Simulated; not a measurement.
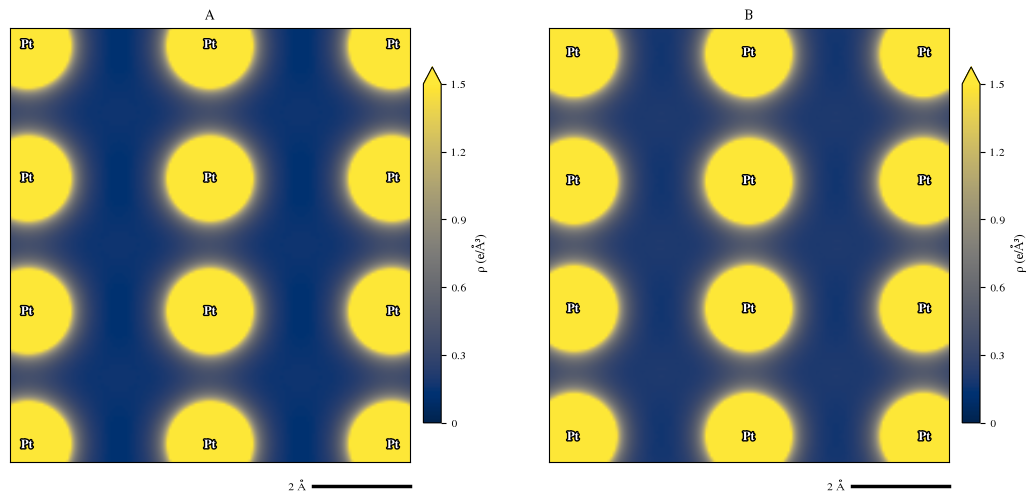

Pt. The valence pseudo-density of two cells that differ in size, on the (11̄0) plane of each (indices in the axes of the calculation cell), at one length scale and on one colour scale: A has 17.4 Å³ an atom and B 15.4.

Theory: DFT, PBE, plane waves (420 eV) with PAW, scalar-relativistic.

In a PAW calculation such maps are meaningful between the atoms, not at the nuclei.

What changes from the larger cell to the smaller?

From the larger cell to the smaller, one Pt–Pt contact goes from 2.76 to 2.65 Å, and the density at its midpoint from 0.39 to 0.47 e/Å³; the pressure goes from −8 to 23 GPa.

Timing: two timed runs behind this (PBE equation of state) took 34 s of wall time each, on one thread of Intel Xeon Platinum 8259CL (Skylake/Cascade Lake). Shared hosts; development build.
